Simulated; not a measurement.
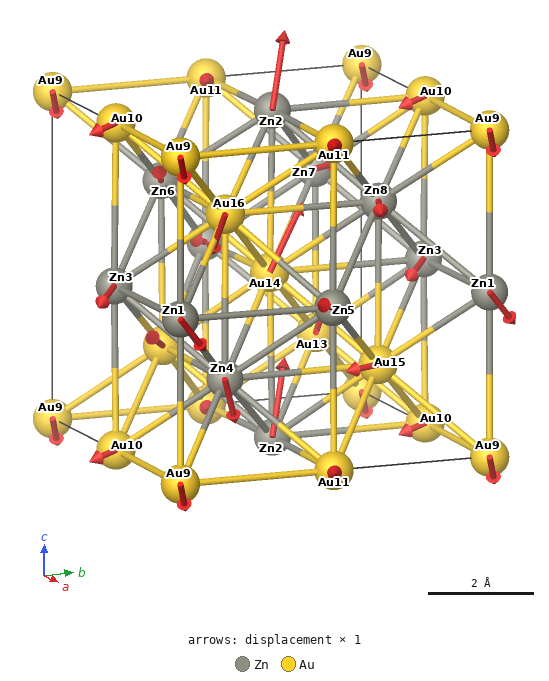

This is a relaxation of a crystal of ZnAu (a generated structure, set up in P1) (coarse preliminary run). The starting structure is drawn; red arrows show the displacements (the part carried along by the change of the cell is left out), at their true length.

The picture is a ball-and-stick view of the cell of the calculation, seen slightly off an axis.

Case: elements placed on the bcc lattice at random.

All numbers below come from DFT PBE, scalar-relativistic, plane waves, PAW.

Input file:
```yaml
crystal:
  lattice:
    - [6.42800232, 0.0, 0.0]
    - [0.0, 6.42800232, 0.0]
    - [0.0, 0.0, 6.42800232]
  atoms:
    - { symbol: Zn, position: [0.9935724476, 0.004347033, 0.5009996468] }
    - { symbol: Zn, position: [0.4991214225, 0.5061548098, 0.9997852666] }
    - { symbol: Zn, position: [0.4988829838, 0.9947592397, 0.5045616721] }
    - { symbol: Zn, position: [0.7528224926, 0.2476290351, 0.2497100562] }
    - { symbol: Zn, position: [0.9985816891, 0.4950840299, 0.4972114275] }
    - { symbol: Zn, position: [0.2440422373, 0.251375092, 0.7543934262] }
    - { symbol: Zn, position: [0.2480791849, 0.7483733936, 0.7505548534] }
    - { symbol: Zn, position: [0.7435010858, 0.7482351914, 0.7500993677] }
    - { symbol: Au, position: [0.0015047257, 0.0010314584, 0.998396105] }
    - { symbol: Au, position: [0.5057520234, 0.9975350874, 0.004189069] }
    - { symbol: Au, position: [0.0001214179, 0.4982729805, 0.9988004051] }
    - { symbol: Au, position: [0.2541025522, 0.2525750423, 0.251636191] }
    - { symbol: Au, position: [0.2497224237, 0.7497476687, 0.249743747] }
    - { symbol: Au, position: [0.4976714048, 0.498260385, 0.5041459141] }
    - { symbol: Au, position: [0.7476504608, 0.7451761105, 0.2518976095] }
    - { symbol: Au, position: [0.7501700381, 0.2502478152, 0.7528299268] }
  symmetry: { detect: false }
basis:
  ecutwfc: 420
kpoints:
  mp_grid: { grid: [2, 2, 2], shift: [0.5, 0.5, 0.5] }
hamiltonian:
  xc: pbe
scf:
  occupations: { method: gaussian, width: 0.1 }
  lower_state_search: "off"
output:
  forces: true
  stress: true
  eigenvalues: true
relax:
  adjacent_minimum: "off"
  f_tol: 0.04
  max_steps: 50
  cell: { stress_tol: 0.3 }
```

Launched with:
```bash
dft run input.yaml --threads 4 --pin off --max-ram 9216MiB --backend cpu --events-out ev --progress --plain --runs-dir out
```

Q: What happened in the run?

A: After 25 accepted moves (29 points after the start) the energy has fallen by 220 meV per atom. Largest force component: 0.87 eV/Å at the start, 0.011 eV/Å at the end. The pressure goes from 0.91 to 0.04 GPa. The line search rejected the trial steps at points 9, 15 of the run, counted from 0. The SCF was repeated twice at an unchanged geometry on a basis and grid sized afresh for the cell, which shifted the energy by 5.8 meV per atom at most. The atom that moves furthest relative to the cell is Zn2 (1.64 Å roughly along [−1 1 3]). By element the largest moves are Zn 1.64 Å, Au 1.49 Å. The drawn cell changes as follows: a 6.428 → 7.157 Å (+11.3 %), b 6.428 → 7.283 Å (+13.3 %), c 6.428 → 5.243 Å (−18.4 %), α 90.0° → 78.7°, β 90.0° → 82.5°, γ 90.0° → 93.9°; the volume changes by −0.4 %. Among the contacts that change: Zn4–Au14 5.315 → 2.802 Å, Zn2–Au16 2.798 → 4.847 Å, Zn2–Au11 3.221 → 5.092 Å, Zn2–Zn5 4.537 → 2.749 Å. Bond angles that change, for instance: Zn4–Zn1–Au12 71.1° → 130.7°, Au12–Zn2–Au13 70.4° → 129.4°, Zn3–Zn7–Au11 179.4° → 121.7°. The space group stays P1 (No. 1). The run took 6.7 min on 4 threads of Arm Neoverse V1, on a shared host, peak memory 1 GiB.

Limits of the set-up: the k-point mesh may be coarse for a cell with partly filled bands.
